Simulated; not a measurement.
# Two runs on Cu

System: Cu (1 atom in the cell).
Method of run A: DFT PBEsol, scalar-relativistic, plane waves, PAW, no spin polarisation.

Text and figures count atoms from 1; the logs count them from 0 in places.

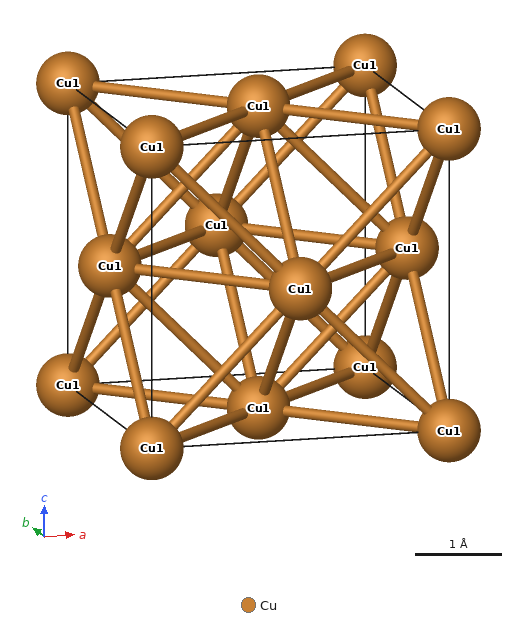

Fig. 1: The structure as given in the input (ball-and-stick view of the cell 4 times as large as that of the calculation, set on its symmetry axes, seen slightly off an axis; atoms are numbered from 1 in the order of the input).

**Input, run A**
```yaml
crystal:
  lattice:
    - [0.0, 1.805, 1.805]
    - [1.805, 0.0, 1.805]
    - [1.805, 1.805, 0.0]
  atoms:
    - { symbol: Cu, position: [0.0, 0.0, 0.0] }
basis:
  ecutwfc: 420
  ecutrho_ratio: 4
kpoints:
  mp_grid: { grid: [20, 20, 20] }
hamiltonian:
  xc: pbesol
scf:
  occupations: { method: gaussian, width: 0.05 }
output:
  forces: true
  stress: true
  eigenvalues: true
```

Hardware: 4 threads of an x86-64 CPU, shared host.

**Output, shortened to warnings, some set-up lines, iterations and results (run A)**
```
Basis set: ecut = 420 eV, 259 PW (Γ), exchange–correlation on 36×36×36 points (8 copies of the dense FFT grid, shifted against one another)
Symmetry: 48 space group operations
k-points: 256 of 8000
Initial density: superposition of atomic densities (neutral atoms: chi_scale 0, normalization atom), corrected by the library's trained network
[...]
SCF iter   1: F=—  HF=-6588.771306 eV  |F-HF|=—  |Δ(HF+E_count)|=         —  Δρ=2.05e-2  dr2=2.56e-2  ethr=1.77e-3  ⟨swp⟩=5.7  Hψ=18129  notcnv=0
SCF iter   2: F=—  HF=-6588.765354 eV  |F-HF|=—  |Δ(HF+E_count)|=   5.95e-3  Δρ=8.62e-4  dr2=3.08e-5  ethr=1.35e-4  ⟨swp⟩=2.8  Hψ=7692  notcnv=0  defer=109
SCF iter   3: F=—  HF=-6588.765347 eV  |F-HF|=—  |Δ(HF+E_count)|=   7.71e-6  Δρ=9.23e-4  dr2=4.07e-5  ethr=1.62e-7  ⟨swp⟩=2.0  Hψ=5960  notcnv=0  defer=109
SCF iter   4: F=—  HF=-6588.765370 eV  |F-HF|=—  |Δ(HF+E_count)|=   2.38e-5  Δρ=7.28e-5  dr2=2.66e-7  ethr=1.62e-7  ⟨swp⟩=1.0  Hψ=3479  notcnv=0  defer=109
SCF iter   5: F=-6588.765370 eV  HF=-6588.765370 eV  |F-HF|=1.56e-10  |Δ(HF+E_count)|=   2.20e-7  Δρ=3.09e-6  dr2=6.60e-10  ethr=1.40e-9  ⟨swp⟩=2.0  Hψ=4807  notcnv=0  …
SCF iter   6: F=-6588.765370 eV  HF=-6588.765370 eV  |F-HF|=1.27e-11  |Δ(HF+E_count)|=  1.65e-10  Δρ=3.67e-7  dr2=5.49e-12  ethr=3.47e-12  ⟨swp⟩=2.7  Hψ=12024  notcnv=0
SCF 1 converged in 6 iterations: F = -6588.765370 eV  dr2 = 5.49e-12
SCF converged after 6 iterations
Free energy (F): -6588.765370 eV
Harris-Foulkes:  -6588.765370 eV  (|F-HF|=1.27e-11)
Internal energy: -6588.765079 eV  (E = F + TS)
E sigma→0 (E₀):  -6588.765225 eV
Entropy (-TS):   -0.000291 eV (-0.291 meV/atom)
Fermi energy:    16.635456 eV
--- Per-component energies (eV) ---
  E_band       = -359.684438
  E_kinetic    = 300.108684
  E_local      = -4041.955556  (includes V_loc(G=0)·N_el)
  E_nonlocal   = 391.516928
  E_hartree    = 1777.709593
  E_xc         = -89.020517
  E_vxc        = -115.381715  (∫ρ·V_xc dr)
  E_paw        = -1626.311251  (= ΣΔE_a)
  E_vpaw       = -449.392406  (= ΣTr[D̂ρ^β])
  E_aug_tail   = 0.000258  (compensation charges beyond the density's cutoff)
  E_ewald      = -3301.019422
  E_core_change = 0.206202  (= ΣΔE_core)
  E_smearing   = -0.000291  (= −TS)
  E_closure    = -0.000000  (closes the sum)
  Σ components = -6588.765370   (vs F -6588.765370, Δ=0.00e0)
--- Forces (eV/Å), atoms counted from 1 ---
  atom   1  Cu    -0.00000000     0.00000000     0.00000000
  max |Σ_I F_I| component: 1.40e-31 eV/Å
--- Stress (GPa, compression-positive) ---
       -5.907360       0.000000       0.000000
        0.000000      -5.907360       0.000000
        0.000000       0.000000      -5.907360
  P = ⅓ Tr σ = -5.9074 GPa (-59.074 kbar)
```

For run B the input was changed thus:
```diff
-    - [0.0, 1.805, 1.805]
-    - [1.805, 0.0, 1.805]
-    - [1.805, 1.805, 0.0]
+    - [0.0, 1.7818776702, 1.7818776702]
+    - [1.7818776702, 0.0, 1.7818776702]
+    - [1.7818776702, 1.7818776702, 0.0]
```

Predict how the results change.

With the same functional and potentials, run B lies 8.5 meV per atom lower. The pressure goes from −5.91 to 0.00 GPa. The volume per atom goes from 11.76 to 11.32 Å³. The cell is scaled evenly with the atoms at fixed fractional positions, so −ΔP/Δ ln V estimates the bulk modulus midway between the two volumes: about 150 GPa. The number of SCF iterations is the same. The plane waves at Γ go from 259 to 229.

**Output, shortened to warnings, some set-up lines, iterations and results (run B)**
```
Basis set: ecut = 420 eV, 229 PW (Γ), exchange–correlation on 36×36×36 points (8 copies of the dense FFT grid, shifted against one another)
Symmetry: 48 space group operations
k-points: 256 of 8000
Initial density: superposition of atomic densities (neutral atoms: chi_scale 0, normalization atom), corrected by the library's trained network
[...]
SCF iter   1: F=—  HF=-6588.779589 eV  |F-HF|=—  |Δ(HF+E_count)|=         —  Δρ=2.03e-2  dr2=2.38e-2  ethr=1.77e-3  ⟨swp⟩=5.7  Hψ=18120  notcnv=0
SCF iter   2: F=—  HF=-6588.773906 eV  |F-HF|=—  |Δ(HF+E_count)|=   5.68e-3  Δρ=9.40e-4  dr2=4.30e-5  ethr=1.25e-4  ⟨swp⟩=2.8  Hψ=7680  notcnv=0  defer=109
SCF iter   3: F=—  HF=-6588.773892 eV  |F-HF|=—  |Δ(HF+E_count)|=   1.34e-5  Δρ=9.25e-4  dr2=3.68e-5  ethr=2.26e-7  ⟨swp⟩=2.0  Hψ=5926  notcnv=0  defer=109
SCF iter   4: F=—  HF=-6588.773916 eV  |F-HF|=—  |Δ(HF+E_count)|=   2.33e-5  Δρ=6.51e-5  dr2=1.76e-7  ethr=1.94e-7  ⟨swp⟩=1.0  Hψ=3475  notcnv=0  defer=109
SCF iter   5: F=-6588.773915 eV  HF=-6588.773915 eV  |F-HF|=5.37e-11  |Δ(HF+E_count)|=   3.57e-7  Δρ=2.67e-6  dr2=3.71e-10  ethr=9.27e-10  ⟨swp⟩=2.4  Hψ=5120  notcnv=0  …
SCF iter   6: F=-6588.773915 eV  HF=-6588.773915 eV  |F-HF|=0.00e0  |Δ(HF+E_count)|=  3.53e-10  Δρ=1.13e-7  dr2=4.59e-13  ethr=1.95e-12  ⟨swp⟩=2.6  Hψ=11708  notcnv=0
SCF 1 converged in 6 iterations: F = -6588.773915 eV  dr2 = 4.59e-13
SCF converged after 6 iterations
Free energy (F): -6588.773915 eV
Harris-Foulkes:  -6588.773915 eV  (|F-HF|=0.00e0)
Internal energy: -6588.773552 eV  (E = F + TS)
E sigma→0 (E₀):  -6588.773734 eV
Entropy (-TS):   -0.000363 eV (-0.363 meV/atom)
Fermi energy:    17.495796 eV
--- Per-component energies (eV) ---
  E_band       = -345.557453
  E_kinetic    = 300.648829
  E_local      = -3970.336409  (includes V_loc(G=0)·N_el)
  E_nonlocal   = 391.082560
  E_hartree    = 1748.699668
  E_xc         = -89.402395
  E_vxc        = -115.890787  (∫ρ·V_xc dr)
  E_paw        = -1625.817507  (= ΣΔE_a)
  E_vpaw       = -448.461211  (= ΣTr[D̂ρ^β])
  E_aug_tail   = 0.000218  (compensation charges beyond the density's cutoff)
  E_ewald      = -3343.854719
  E_core_change = 0.206202  (= ΣΔE_core)
  E_smearing   = -0.000363  (= −TS)
  E_closure    = -0.000000  (closes the sum)
  Σ components = -6588.773915   (vs F -6588.773915, Δ=0.00e0)
--- Forces (eV/Å), atoms counted from 1 ---
  atom   1  Cu    -0.00000000     0.00000000    -0.00000000
  max |Σ_I F_I| component: 1.31e-31 eV/Å
--- Stress (GPa, compression-positive) ---
       -0.001687       0.000000       0.000000
        0.000000      -0.001687       0.000000
       -0.000000       0.000000      -0.001687
  P = ⅓ Tr σ = -0.0017 GPa (-0.017 kbar)
```

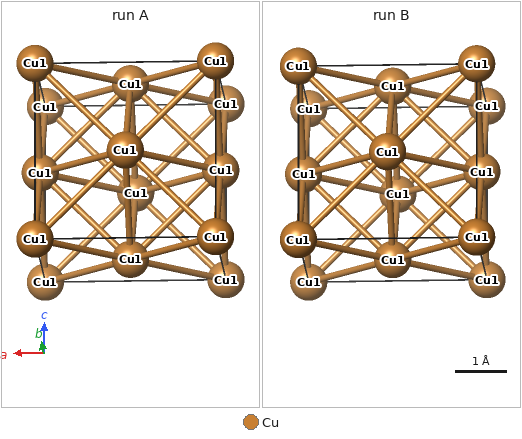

Fig. 2: The two input geometries at one scale (ball-and-stick view of the cell 4 times as large as that of the calculation, set on its symmetry axes, seen at an oblique angle). The atoms keep their places relative to the cell (all moves are under 0.005 Å). Cell: a = b = c 3.610 → 3.564 Å (−1.3 %). Volume −3.8 %. Among the contacts that change: Cu1–Cu1 2.553 → 2.520 Å.

**The two runs side by side**

```csv
quantity,run A,run B
outcome,converged,converged
free energy per atom (eV),−6588.7654,−6588.7739
pressure (GPa),−5.91,0.00
volume per atom (Å³),11.76,11.32
largest force (eV/Å),0.000,0.000
SCF iterations,6,6
irreducible k-points,256,256
plane waves at Γ,259,229
```

For run A: The cell is under a tension of 5.9 GPa at this level, so it is not at its volume of zero pressure.

Run times: two timed runs behind this (PBEsol single point) took 0.43 s of wall time each, on 4 threads (processor not recorded). The program was a development build.
